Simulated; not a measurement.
# Nudged elastic band, with input and output: C62N (charge +1) (part 4 of 4)

The same run, continued: C62N (defect cell, 63 atoms in the cell, total charge +1); DFT PBEsol, scalar-relativistic, plane waves, PAW, PAW set soft_1, no spin polarisation; cutoff 420 eV, 2×2×2 k-mesh, Gaussian smearing of 0.05 eV. One setting was made poor on purpose. It belongs to a series of runs on one base structure; here: band between the two ends.

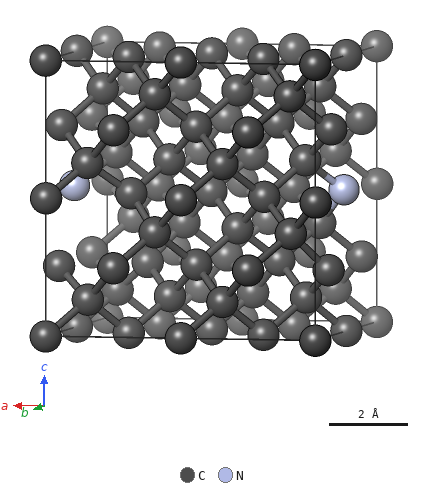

**Figure 1.** The structure as given in the input (ball-and-stick view of the cell of the calculation, seen at an oblique angle). An atom can appear more than once, as a periodic image.

### The last band as extended XYZ (Å, eV, eV/Å)
```
63
Lattice="7.1400 0.0000 0.0000 0.0000 7.1400 0.0000 0.0000 0.0000 7.1400" Properties=species:S:1:pos:R:3:forces:R:3 image=0 energy=-15679.98223
C     3.5652   -0.0041    0.0003   -0.0010   0.0010   0.0020
C     4.4584    0.8923    0.8936   -0.0016  -0.0004  -0.0016
C     5.3460    1.7789   -0.0027   -0.0010  -0.0002   0.0009
C     6.2504    2.7003    0.9167   -0.0028  -0.0024  -0.0044
C     5.3508    0.0034    1.7860   -0.0017  -0.0026  -0.0007
C     6.2441    0.8896    2.6793    0.0029   0.0048   0.0027
C     0.0008    0.0031   -0.0069   -0.0031   0.0001   0.0004
C     0.8867    0.8930    0.9025    0.0036   0.0006  -0.0006
C     1.7820    1.7791    0.0078   -0.0017  -0.0006   0.0000
C     2.6681    2.6743    0.9025    0.0012  -0.0019  -0.0010
C     3.5580    3.5603   -0.0069   -0.0026  -0.0002   0.0016
C     4.4620    4.4674    0.8972   -0.0012   0.0014  -0.0016
C     5.3508    5.3503   -0.0072   -0.0007   0.0002   0.0021
C     6.2336    6.2391    0.8971   -0.0001   0.0000  -0.0005
C     1.7821   -0.0011    1.7812    0.0005   0.0015  -0.0019
C     2.6763    0.8846    2.6834    0.0020  -0.0019  -0.0012
C     3.5620    1.7788    1.7812   -0.0002  -0.0002  -0.0014
C     4.4813    2.7001    2.6855    0.0001   0.0008  -0.0003
C     5.2672    3.5227    1.7025    0.0036  -0.0053  -0.0002
C     3.5579    0.0031    3.5759   -0.0016   0.0002  -0.0016
C     4.4673    0.8930    4.4620    0.0014  -0.0037   0.0014
C     5.3731    1.7937    3.5671   -0.0051   0.0043  -0.0041
C     6.2883    2.6695    4.4669    0.0147  -0.0030  -0.0068
C     5.3460   -0.0011    5.3573   -0.0025   0.0031   0.0016
C     6.2482    0.8846    6.2515   -0.0027  -0.0027   0.0041
C    -0.0063    3.5674    0.0038    0.0010  -0.0002   0.0074
C     0.8609    4.4508    0.9164    0.0011   0.0035   0.0013
C     1.7822    5.3550   -0.0028   -0.0001   0.0019   0.0001
C     2.6687    6.2427    0.8935    0.0025  -0.0008  -0.0006
C    -0.0081    1.7938    1.8083   -0.0034   0.0057  -0.0026
C     0.8917    2.6699    2.7238   -0.0123  -0.0164   0.0037
C     1.7674    3.5694    1.8081   -0.0054   0.0005   0.0043
C     2.6715    4.4569    2.6794   -0.0007   0.0032  -0.0043
C     3.5578    5.3502    1.7860   -0.0012   0.0011   0.0008
C     4.4619    6.2391    2.6688    0.0023  -0.0003  -0.0013
C    -0.0063   -0.0077    3.5689    0.0003  -0.0073   0.0005
C     0.8930    0.8761    4.4683   -0.0023   0.0080  -0.0031
C     1.7948    1.7661    3.5812    0.0026   0.0069   0.0002
C     2.6849    2.6680    4.4682   -0.0032  -0.0033   0.0013
C     3.5689    3.5673    3.5689   -0.0022  -0.0014  -0.0014
C     4.4814    4.4508    4.4360   -0.0005  -0.0001   0.0015
C     5.2673    5.4338    3.6135   -0.0007  -0.0009   0.0030
C     6.2503    6.2197    4.4360   -0.0021   0.0017   0.0017
C     1.7819   -0.0117    5.3572   -0.0002   0.0042  -0.0002
C     2.6755    0.8855    6.2507    0.0029  -0.0020  -0.0008
C     3.5727    1.7790    5.3572   -0.0040   0.0022   0.0005
C     4.4672    2.6743    6.2433    0.0044  -0.0013  -0.0016
C     5.3731    3.5693    5.3425   -0.0055   0.0006  -0.0006
C     6.2441    4.4570    6.2466    0.0015  -0.0017  -0.0028
C     0.0384    5.4339    1.7023    0.0033  -0.0032   0.0015
C     0.8607    6.2196    2.6855    0.0054   0.0026  -0.0040
N     0.0748    3.4856    3.6503    0.0190   0.0034   0.0067
C     0.8915    4.4122    4.4664   -0.0050  -0.0023   0.0083
C     1.7673    5.3280    3.5669   -0.0044  -0.0013   0.0003
C     2.6680    6.2337    4.4619    0.0001  -0.0019   0.0009
C     0.0058    1.7661    5.3701    0.0059   0.0031  -0.0017
C     0.8930    2.6680    6.2600   -0.0017  -0.0006  -0.0040
C     1.7948    3.5549    5.3700   -0.0008   0.0026  -0.0020
C     2.6763    4.4528    6.2515    0.0020   0.0019   0.0012
C     3.5621    5.3550    5.3573   -0.0007   0.0020   0.0003
C     4.4584    6.2427    6.2440   -0.0022  -0.0007  -0.0002
C    -0.0082    5.3280    5.3424    0.0004  -0.0006  -0.0042
C     0.8867    6.2337    6.2432    0.0032  -0.0015   0.0008
63
Lattice="7.1400 0.0000 0.0000 0.0000 7.1400 0.0000 0.0000 0.0000 7.1400" Properties=species:S:1:pos:R:3:forces:R:3 image=1 energy=-15678.03092
C     3.5724   -0.0092    0.0063   -0.0155   0.0155  -0.0155
C     4.4669    0.8767    0.9008   -0.0245   0.0505  -0.0245
C     5.3450    1.7683   -0.0034   -0.0665   0.0434  -0.0348
C     6.2529    2.6765    0.9027    0.0075   0.2321   0.1107
C     5.3641   -0.0151    1.7980   -0.0309   0.0984  -0.0308
C     6.2485    0.8846    2.6824   -0.0379   0.0469  -0.0380
C     0.0082    0.0018   -0.0047   -0.0225   0.1247  -0.1247
C     0.8958    0.8842    0.8893   -0.0863   0.1037   0.0538
C     1.7816    1.7816   -0.0068   -0.0080   0.0080  -0.0032
C     2.6791    2.6675    0.8893   -0.1037   0.0864   0.0537
C     3.5614    3.5551   -0.0047   -0.1248   0.0224  -0.1248
C     4.4810    4.4496    0.9149   -0.1695   0.0009  -0.1695
C     5.3642    5.3391    0.0122   -0.0308   0.0308  -0.0984
C     6.2537    6.2223    0.9149   -0.0009   0.1694  -0.1694
C     1.7950    0.0005    1.7789   -0.0434   0.0348  -0.0665
C     2.6733    0.8900    2.6785   -0.0989   0.0988   0.0702
C     3.5627    1.7683    1.7789   -0.0348   0.0434  -0.0665
C     4.4688    2.6765    2.6868    0.1107   0.2321   0.0076
C     5.2807    3.4837    1.7146   -0.6334   0.2323  -0.6334
C     3.5614    0.0018    3.5821   -0.1247   0.1248  -0.0224
C     4.4554    0.8842    4.4696    0.0538   0.1037  -0.0864
C     5.3499    1.7790    3.5686    0.0336   0.0485  -0.0165
C     6.2065    2.6817    4.4555    0.7420   0.7071  -0.7072
C     5.3450    0.0005    5.3689   -0.0665   0.0348  -0.0434
C     6.2446    0.8900    6.2471    0.0702   0.0988  -0.0988
C    -0.0018    3.5650    0.0001   -0.0161   0.0161  -0.0342
C     0.8868    4.4504    0.9027   -0.2320  -0.0075   0.1106
C     1.7950    5.3582   -0.0034   -0.0435   0.0665  -0.0348
C     2.6866    6.2364    0.9008   -0.0505   0.0244  -0.0245
C    -0.0053    1.7790    1.7838   -0.0164   0.0485   0.0336
C     0.8816    2.6816    2.6403   -0.7078   0.7074   0.7420
C     1.7843    3.5686    1.7838   -0.0484   0.0166   0.0337
C     2.6787    4.4547    2.6824   -0.0467   0.0381  -0.0381
C     3.5783    5.3391    1.7980   -0.0985   0.0308  -0.0308
C     4.4810    6.2223    2.6875   -0.1694   0.1695  -0.0009
C    -0.0018   -0.0030    3.5721   -0.0161   0.0342  -0.0161
C     0.8841    0.8980    4.4580    0.0099  -0.0091   0.0100
C     1.7623    1.8010    3.5682    0.0728  -0.0727   0.0063
C     2.6653    2.6792    4.4580    0.0091  -0.0101   0.0100
C     3.5662    3.5650    3.5721   -0.0342   0.0160  -0.0161
C     4.4688    4.4504    4.4607    0.1107  -0.0075  -0.2321
C     5.2807    5.4226    3.6535   -0.6330   0.6331  -0.2324
C     6.2529    6.2345    4.4607    0.0075  -0.1106  -0.2321
C     1.7816    0.0040    5.3555   -0.0080   0.0032  -0.0079
C     2.6759    0.8874    6.2498    0.0077  -0.0076   0.0076
C     3.5593    1.7816    5.3555   -0.0033   0.0081  -0.0080
C     4.4554    2.6675    6.2529    0.0538   0.0864  -0.1038
C     5.3499    3.5686    5.3582    0.0336   0.0166  -0.0485
C     6.2485    4.4547    6.2526   -0.0380   0.0380  -0.0468
C     0.0796    5.4226    1.7145   -0.2324   0.6327  -0.6327
C     0.8868    6.2345    2.6868   -0.2320  -0.1106   0.0075
N    -0.1785    3.7416    3.3955    4.0593  -4.0578   4.0585
C     0.8816    4.4968    4.4555   -0.7081  -0.7420  -0.7079
C     1.7843    5.3533    3.5686   -0.0485  -0.0336  -0.0165
C     2.6791    6.2479    4.4696   -0.1037  -0.0538  -0.0863
C    -0.0057    1.8010    5.3362    0.0063  -0.0728   0.0728
C     0.8841    2.6792    6.2392    0.0100  -0.0100   0.0090
C     1.7623    3.5690    5.3362    0.0727  -0.0063   0.0726
C     2.6733    4.4587    6.2472   -0.0988  -0.0702  -0.0989
C     3.5627    5.3582    5.3689   -0.0348   0.0665  -0.0434
C     4.4669    6.2364    6.2605   -0.0245   0.0245  -0.0505
C    -0.0053    5.3533    5.3582   -0.0165  -0.0335  -0.0485
C     0.8958    6.2479    6.2529   -0.0863  -0.0538  -0.1037
63
Lattice="7.1400 0.0000 0.0000 0.0000 7.1400 0.0000 0.0000 0.0000 7.1400" Properties=species:S:1:pos:R:3:forces:R:3 image=2 energy=-15675.24378
C     3.5709   -0.0054    0.0035   -0.0009   0.0009  -0.0009
C     4.4653    0.8782    0.8979    0.0010   0.0003   0.0010
C     5.3467    1.7709   -0.0056    0.0014   0.0049   0.0015
C     6.2499    2.6670    0.8919   -0.0039   0.0147   0.0061
C     5.3641   -0.0162    1.7967    0.0055   0.0069   0.0055
C     6.2480    0.8869    2.6806   -0.0021   0.0009  -0.0022
C     0.0073   -0.0014   -0.0005    0.0055   0.0014  -0.0014
C     0.8977    0.8830    0.8823   -0.0014   0.0014   0.0049
C     1.7790    1.7865   -0.0104   -0.0010   0.0010   0.0003
C     2.6826    2.6678    0.8823   -0.0014   0.0014   0.0048
C     3.5669    3.5583   -0.0005   -0.0013  -0.0055  -0.0013
C     4.4889    4.4539    0.9215   -0.0099   0.0119  -0.0099
C     5.3641    5.3414    0.0143    0.0055  -0.0055  -0.0068
C     6.2516    6.2166    0.9215   -0.0119   0.0100  -0.0100
C     1.7946    0.0037    1.7792   -0.0049  -0.0014   0.0014
C     2.6775    0.8881    2.6697    0.0013  -0.0014  -0.0055
C     3.5618    1.7709    1.7793    0.0014   0.0048   0.0014
C     4.4593    2.6670    2.6825    0.0060   0.0146  -0.0039
C     5.3193    3.4756    1.7519    0.0027   0.0093   0.0027
C     3.5669   -0.0014    3.5798   -0.0014   0.0014   0.0055
C     4.4497    0.8830    4.4703    0.0049   0.0014  -0.0014
C     5.3459    1.7805    3.5670    0.0146   0.0061   0.0038
C     6.1544    2.6405    4.4976    0.0096   0.0029  -0.0030
C     5.3467    0.0037    5.3672    0.0014  -0.0014  -0.0049
C     6.2371    0.8881    6.2500   -0.0055  -0.0012   0.0012
C    -0.0037    3.5692   -0.0017    0.0022  -0.0022   0.0009
C     0.8985    4.4556    0.8919   -0.0148   0.0039   0.0061
C     1.7946    5.3589   -0.0056   -0.0048  -0.0014   0.0014
C     2.6874    6.2402    0.8979   -0.0003  -0.0010   0.0010
C    -0.0056    1.7805    1.7785    0.0038   0.0062   0.0147
C     0.9250    2.6405    2.5870   -0.0028   0.0027   0.0096
C     1.7850    3.5711    1.7785   -0.0061  -0.0037   0.0147
C     2.6786    4.4575    2.6806   -0.0009   0.0022  -0.0022
C     3.5818    5.3414    1.7967   -0.0069  -0.0056   0.0056
C     4.4889    6.2166    2.6842   -0.0099   0.0100  -0.0119
C    -0.0037   -0.0002    3.5689    0.0022  -0.0010   0.0022
C     0.8802    0.9029    4.4528   -0.0056  -0.0068  -0.0056
C     1.7554    1.8101    3.5653    0.0099  -0.0098   0.0119
C     2.6626    2.6853    4.4528    0.0068   0.0055  -0.0055
C     3.5657    3.5692    3.5689    0.0009  -0.0022   0.0022
C     4.4593    4.4556    4.4711    0.0061   0.0039  -0.0147
C     5.3193    5.3862    3.6625    0.0025  -0.0025  -0.0093
C     6.2499    6.2462    4.4710   -0.0038  -0.0061  -0.0147
C     1.7790    0.0085    5.3516   -0.0010  -0.0003  -0.0010
C     2.6734    0.8921    6.2460    0.0010  -0.0009   0.0009
C     3.5570    1.7865    5.3516    0.0003   0.0010  -0.0010
C     4.4497    2.6679    6.2551    0.0049   0.0014  -0.0015
C     5.3459    3.5711    5.3576    0.0146  -0.0037  -0.0061
C     6.2480    4.4575    6.2512   -0.0022   0.0022  -0.0009
C     0.0900    5.3863    1.7518   -0.0093  -0.0023   0.0023
C     0.8984    6.2462    2.6825   -0.0148  -0.0061  -0.0038
N    -0.4479    4.0132    3.1248    0.0002  -0.0015   0.0009
C     0.9251    4.5511    4.4977   -0.0026  -0.0096  -0.0025
C     1.7850    5.3596    3.5670   -0.0061  -0.0147   0.0038
C     2.6826    6.2558    4.4703   -0.0014  -0.0048  -0.0014
C    -0.0073    1.8101    5.3280    0.0119  -0.0098   0.0098
C     0.8802    2.6853    6.2352   -0.0056   0.0055   0.0067
C     1.7555    3.5728    5.3280    0.0099  -0.0118   0.0099
C     2.6775    4.4684    6.2501    0.0014   0.0055   0.0013
C     3.5618    5.3589    5.3672    0.0014  -0.0014  -0.0048
C     4.4653    6.2402    6.2599    0.0010  -0.0010  -0.0003
C    -0.0056    5.3596    5.3576    0.0038  -0.0147  -0.0062
C     0.8977    6.2558    6.2552   -0.0014  -0.0049  -0.0014
63
Lattice="7.1400 0.0000 0.0000 0.0000 7.1400 0.0000 0.0000 0.0000 7.1400" Properties=species:S:1:pos:R:3:forces:R:3 image=3 energy=-15678.03112
C     3.5685   -0.0007   -0.0002   -0.0077   0.0076  -0.0076
C     4.4627    0.8827    0.8940    0.0080  -0.0033   0.0080
C     5.3486    1.7788   -0.0034    0.0864   0.0538   0.1038
C     6.2497    2.6734    0.8913    0.0165   0.0337   0.0485
C     5.3602   -0.0113    1.7915   -0.0100   0.0091  -0.0099
C     6.2461    0.8896    2.6774    0.0162  -0.0342   0.0161
C    -0.0003   -0.0033    0.0023   -0.0702  -0.0989   0.0990
C     0.8993    0.8862    0.8806    0.0664  -0.0348   0.0435
C     1.7775    1.7903   -0.0110    0.0245  -0.0244   0.0506
C     2.6816    2.6685    0.8806    0.0348  -0.0665   0.0434
C     3.5711    3.5680    0.0024    0.0988   0.0702   0.0988
C     4.4821    4.4577    0.9134   -0.0728   0.0062  -0.0729
C     5.3602    5.3475    0.0103   -0.0100   0.0099  -0.0091
C     6.2501    6.2257    0.9133   -0.0062   0.0727  -0.0727
C     1.7889    0.0025    1.7799   -0.0538  -0.1038   0.0864
C     2.6829    0.8849    2.6674    0.1246  -0.1247   0.0224
C     3.5653    1.7788    1.7799    0.1037   0.0537   0.0864
C     4.4600    2.6734    2.6810    0.0485   0.0337   0.0165
C     5.3627    3.5299    1.7940    0.7070   0.7418   0.7072
C     3.5711   -0.0033    3.5710    0.0989  -0.0989  -0.0702
C     4.4493    0.8862    4.4706    0.0434  -0.0348   0.0665
C     5.3576    1.7922    3.5627    0.2321   0.1107  -0.0075
C     6.1647    2.6041    4.5349    0.2323  -0.6333   0.6334
C     5.3486    0.0025    5.3602    0.0864  -0.1038  -0.0538
C     6.2362    0.8849    6.2542    0.0224  -0.1247   0.1247
C    -0.0042    3.5720   -0.0031    0.0381  -0.0380   0.0468
C     0.8944    4.4581    0.8913   -0.0336  -0.0165   0.0484
C     1.7889    5.3592   -0.0034   -0.0538  -0.0865   0.1038
C     2.6850    6.2451    0.8940    0.0033  -0.0080   0.0080
C    -0.0086    1.7922    1.7889   -0.0074   0.1107   0.2320
C     0.9637    2.6041    2.5960    0.6330  -0.6329   0.2324
C     1.7755    3.5763    1.7889   -0.1105   0.0075   0.2320
C     2.6781    4.4617    2.6774    0.0343  -0.0161   0.0162
C     3.5790    5.3475    1.7915   -0.0091   0.0099  -0.0099
C     4.4820    6.2257    2.6813   -0.0728   0.0728  -0.0062
C    -0.0042    0.0021    3.5671    0.0381  -0.0468   0.0380
C     0.8802    0.9018    4.4515    0.0308  -0.0984   0.0308
C     1.7633    1.8044    3.5620    0.1694  -0.1693   0.0010
C     2.6660    2.6876    4.4515    0.0984  -0.0308   0.0308
C     3.5656    3.5720    3.5671    0.0468  -0.0380   0.0380
C     4.4600    4.4581    4.4657    0.0485  -0.0165  -0.0336
C     5.3627    5.3450    3.6092    0.7074  -0.7076  -0.7419
C     6.2497    6.2477    4.4657    0.0165  -0.0485  -0.0337
C     1.7775    0.0100    5.3487    0.0245  -0.0506   0.0245
C     2.6719    0.8959    6.2432    0.0156  -0.0155   0.0155
C     3.5577    1.7903    5.3488    0.0506  -0.0244   0.0245
C     4.4493    2.6685    6.2529    0.0434  -0.0665   0.0348
C     5.3576    3.5763    5.3468    0.2321   0.0075  -0.1107
C     6.2461    4.4617    6.2494    0.0162  -0.0161   0.0342
C     0.0379    5.3451    1.7940   -0.7420  -0.7080   0.7079
C     0.8944    6.2477    2.6810   -0.0336  -0.0485   0.0165
N    -0.7173    4.2850    2.8540   -4.0577   4.0592  -4.0585
C     0.9637    4.5431    4.5350    0.6327  -0.2324   0.6326
C     1.7755    5.3502    3.5627   -0.1105  -0.2319  -0.0074
C     2.6816    6.2584    4.4706    0.0348  -0.0434   0.0664
C    -0.0093    1.8044    5.3346    0.0009  -0.1694   0.1694
C     0.8802    2.6876    6.2373    0.0308  -0.0308   0.0983
C     1.7633    3.5771    5.3346    0.1694  -0.0010   0.1693
C     2.6829    4.4716    6.2542    0.1247  -0.0224   0.1246
C     3.5653    5.3592    5.3602    0.1038  -0.0864  -0.0538
C     4.4627    6.2451    6.2563    0.0080  -0.0080   0.0033
C    -0.0085    5.3502    5.3468   -0.0075  -0.2320  -0.1106
C     0.8993    6.2584    6.2529    0.0664  -0.0434   0.0348
63
Lattice="7.1400 0.0000 0.0000 0.0000 7.1400 0.0000 0.0000 0.0000 7.1400" Properties=species:S:1:pos:R:3:forces:R:3 image=4 energy=-15679.98222
C     3.5689    0.0011   -0.0011   -0.0008   0.0008  -0.0008
C     4.4625    0.8984    0.8925   -0.0043  -0.0050  -0.0043
C     5.3577    1.7931    0.0063   -0.0028  -0.0026   0.0010
C     6.2527    2.6988    0.9072   -0.0021  -0.0026  -0.0029
C     5.3515    0.0104    1.7815   -0.0035  -0.0001  -0.0035
C     6.2507    0.8945    2.6807   -0.0008  -0.0010  -0.0008
C    -0.0038    0.0021   -0.0021    0.0002  -0.0016   0.0016
C     0.8982    0.8878    0.8922    0.0039   0.0001  -0.0034
C     1.7858    1.7842    0.0055    0.0041  -0.0041   0.0025
C     2.6822    2.6718    0.8922   -0.0001  -0.0039  -0.0034
C     3.5679    3.5738   -0.0021    0.0016  -0.0002   0.0016
C     4.4496    4.4714    0.8796   -0.0046   0.0046  -0.0046
C     5.3515    5.3585   -0.0104   -0.0035   0.0035   0.0001
C     6.2386    6.2604    0.8796   -0.0046   0.0046  -0.0046
C     1.7769   -0.0063    1.7877    0.0026  -0.0010  -0.0028
C     2.6864    0.8836    2.6737   -0.0015   0.0015  -0.0011
C     3.5763    1.7931    1.7877    0.0010  -0.0026  -0.0028
C     4.4772    2.6988    2.6827   -0.0029  -0.0026  -0.0021
C     5.3530    3.6143    1.7830   -0.0032   0.0028  -0.0032
C     3.5679    0.0021    3.5662    0.0016  -0.0016   0.0002
C     4.4622    0.8878    4.4682   -0.0034   0.0001   0.0039
C     5.3836    1.8071    3.5640   -0.0037  -0.0049   0.0047
C     6.2059    2.5929    4.5471   -0.0008   0.0022  -0.0022
C     5.3577   -0.0063    5.3469   -0.0028  -0.0010   0.0026
C     6.2437    0.8836    6.2564   -0.0011   0.0015  -0.0015
C     0.0002    3.5698    0.0030    0.0012  -0.0012   0.0006
C     0.8712    4.4573    0.9072    0.0026   0.0021  -0.0029
C     1.7769    5.3523    0.0063    0.0026   0.0028   0.0010
C     2.6716    6.2475    0.8925    0.0050   0.0043  -0.0043
C    -0.0060    1.8071    1.8136    0.0047  -0.0049  -0.0037
C     0.9771    2.5929    2.6359   -0.0022   0.0022  -0.0008
C     1.7629    3.5760    1.8136    0.0049  -0.0047  -0.0037
C     2.6755    4.4593    2.6807    0.0010   0.0008  -0.0008
C     3.5596    5.3585    1.7815    0.0001   0.0035  -0.0035
C     4.4496    6.2604    2.6686   -0.0046   0.0046  -0.0046
C     0.0002   -0.0030    3.5702    0.0012  -0.0006   0.0012
C     0.8934    0.8834    4.4634    0.0008   0.0021   0.0008
C     1.7821    1.7879    3.5807    0.0095  -0.0095  -0.0023
C     2.6866    2.6766    4.4634   -0.0021  -0.0008   0.0008
C     3.5730    3.5698    3.5702    0.0006  -0.0012   0.0012
C     4.4772    4.4573    4.4412   -0.0029   0.0021   0.0026
C     5.3530    5.3570    3.5257   -0.0032   0.0032  -0.0028
C     6.2527    6.2328    4.4412   -0.0021   0.0029   0.0026
C     1.7858   -0.0055    5.3558    0.0041  -0.0025   0.0041
C     2.6791    0.8909    6.2491    0.0031  -0.0031   0.0031
C     3.5755    1.7842    5.3558    0.0025  -0.0041   0.0041
C     4.4622    2.6718    6.2522   -0.0034  -0.0039  -0.0001
C     5.3836    3.5760    5.3329   -0.0037  -0.0047   0.0049
C     6.2507    4.4593    6.2455   -0.0008   0.0008   0.0010
C    -0.0443    5.3570    1.7830   -0.0028   0.0032  -0.0032
C     0.8712    6.2328    2.6827    0.0026   0.0029  -0.0021
N    -0.9710    4.5410    2.5990   -0.0018   0.0018  -0.0018
C     0.9771    4.5041    4.5471   -0.0022   0.0008  -0.0022
C     1.7629    5.3264    3.5640    0.0049   0.0037   0.0047
C     2.6822    6.2478    4.4682   -0.0001   0.0034   0.0039
C     0.0107    1.7879    5.3521   -0.0023  -0.0095   0.0095
C     0.8934    2.6766    6.2566    0.0008  -0.0008  -0.0021
C     1.7821    3.5593    5.3521    0.0095   0.0023   0.0095
C     2.6864    4.4663    6.2564   -0.0015   0.0011  -0.0015
C     3.5763    5.3523    5.3469    0.0010   0.0028   0.0026
C     4.4625    6.2475    6.2416   -0.0043   0.0043   0.0050
C    -0.0060    5.3264    5.3329    0.0047   0.0037   0.0049
C     0.8982    6.2478    6.2522    0.0039   0.0034  -0.0001
```

### Key numbers

| quantity | value |
| --- | --- |
| outcome | converged |
| highest image above the start | 4.738 eV |
| highest image above the end | 4.738 eV |
| electrons treated | 252 |
| wall time | 13 min (CPU time 39 min) |
| peak memory | 2.7 GiB |

### Remarks

The program warns: the PAW datasets were made with another functional. A deliberately poor setting: stiff spring. The cell is charged and computed with a neutralising background, so its energy and pressure depend on the cell and aren't those of a real crystal. Whether the highest image is a saddle point, and of what order, was not checked.

Hardware used: 4 threads of Arm Neoverse V1. The host was shared with other jobs. The program was a development build.
